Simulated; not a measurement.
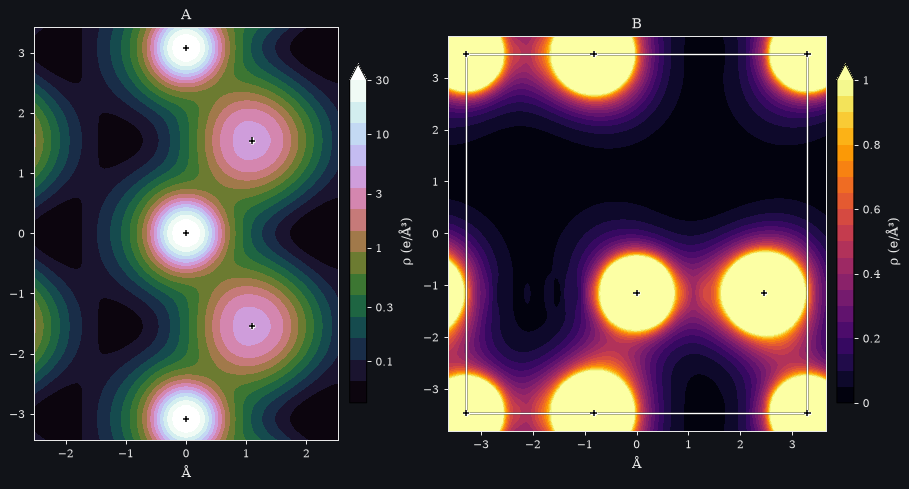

The valence pseudo-density of 2 systems, each on a plane through atoms (crosses mark nuclei in the plane).

All numbers below come from an electronic-structure code, DFT, r2SCAN, plane waves, PAW.

System 1: GaAs, the (110) plane of the conventional cell. Space group P6₃mc; started from the wurtzite prototype, which need not be the ambient phase.

```
CELL_PARAMETERS angstrom
3.99439 0.00000 0.00000
-1.99720 3.45925 0.00000
0.00000 0.00000 6.58457
ATOMIC_POSITIONS crystal
Ga 0.33333 0.66667 0.00059
Ga 0.66667 0.33333 0.50059
As 0.33333 0.66667 0.37441
As 0.66667 0.33333 0.87441
```

System 2: GaN, the (101) plane of the conventional cell. Space group F-43m; started from the zincblende prototype, which need not be the ambient phase; changed on purpose from its base cell (hydrostatic strain -3.0%); computed pressure about 22 GPa in this cell.

```xyz
8
Lattice="4.3630 0.0000 0.0000 0.0000 0.0000 -4.3630 0.0000 4.3630 0.0000" Properties=species:S:1:pos:R:3 pbc="T T T"
Ga    2.1815    0.0000   -2.1815
Ga    0.0000    2.1815   -2.1815
Ga    0.0000    0.0000    0.0000
Ga    2.1815    2.1815    0.0000
N     1.0907    1.0907   -3.2722
N     3.2722    3.2722   -3.2722
N     3.2722    1.0907   -1.0907
N     1.0907    3.2722   -1.0907
```

### Which map belongs to which system?

Panel A is system 2, GaN: the plane holds Ga and N. Ga–N (1.89 Å): ρ is about 0.83 e/Å³ halfway. Panel B is system 1, GaAs: the plane holds Ga and As. Ga–As (2.45 Å): ρ at the midpoint is about 0.5 e/Å³.

Of two timed runs behind this (r2SCAN single point; inputs of 2 to 4 atoms), the shorter needed 2 s of wall time and the longer 18 s, on 2 threads of AMD EPYC 7R13 (Zen 3). Launch command of the longer: `dft run input.yaml --threads 2 --pin off --max-ram 29491MiB --backend cpu --events-out ev --progress --plain --runs-dir out`. The hosts were shared, and the program was a development build.
